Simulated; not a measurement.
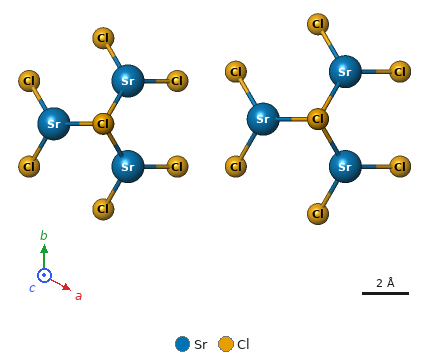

Two geometries of solid SrCl$_{2}$ (built on the 3R (MoS2) bulk type), drawn at one scale. One is the start of a relaxation, the other its converged end. The picture is a ball-and-stick view of the atoms within 4.2 Å of the atom that moves most (axes of the conventional cell (3 times the calculation's cell)), seen along the c axis. Lengths and directions refer to the drawn axes.

These are results of DFT, PBE-D3(BJ), plane waves, PAW, not measurements. (plane-wave cutoff 420 eV; k-point mesh 8 × 8 × 8; occupations fermi dirac; smearing width 0.02 eV; no spin polarisation; cell and atoms relaxed; force threshold 0.005 eV/Å)

### Which one is relaxed?

The right one is the relaxed one. A Cl atom moves most relative to the cell: 0.069 Å along +c. By element the largest moves are Cl 0.069 Å, Sr 0.003 Å. Cell: a = b 3.766 → 4.176 Å (+10.9 %), c 19.751 → 18.413 Å (−6.8 %). Volume +14.6 %. Near-neighbour distances that change, for instance: Cl–Sr 2.847 → 2.922 Å. Bond angles that change, for instance: Cl–Sr–Cl 80.4° → 68.7°, Cl–Sr–Cl 82.8° → 91.4°, Sr–Cl–Sr 82.8° → 91.2°. The space group stays R3m (No. 160). After 5 accepted moves (6 points after the start) the energy has fallen by 0.405 eV per cell of the calculation. Largest force component: 0.44 eV/Å at the start, 0.0017 eV/Å at the end. Pressure: 3.34 GPa at the start and 0.03 GPa at the end. The SCF was repeated once at an unchanged geometry on a basis and grid sized afresh for the cell, which shifted the energy by 1.3 meV per cell of the calculation at most.

Time and hardware: a run of the PBE-D3(BJ) relaxation behind this (3 atoms in its input) took 16 s of wall time on 2 threads of Intel Xeon Platinum 8488C (Sapphire Rapids), with a peak memory of 0.5 GiB. Launch command: `dft run input.yaml --threads 2 --pin off --max-ram 2211MiB --backend cpu --events-out ev --progress --plain --runs-dir out`. The host was shared, and the program was a development build.
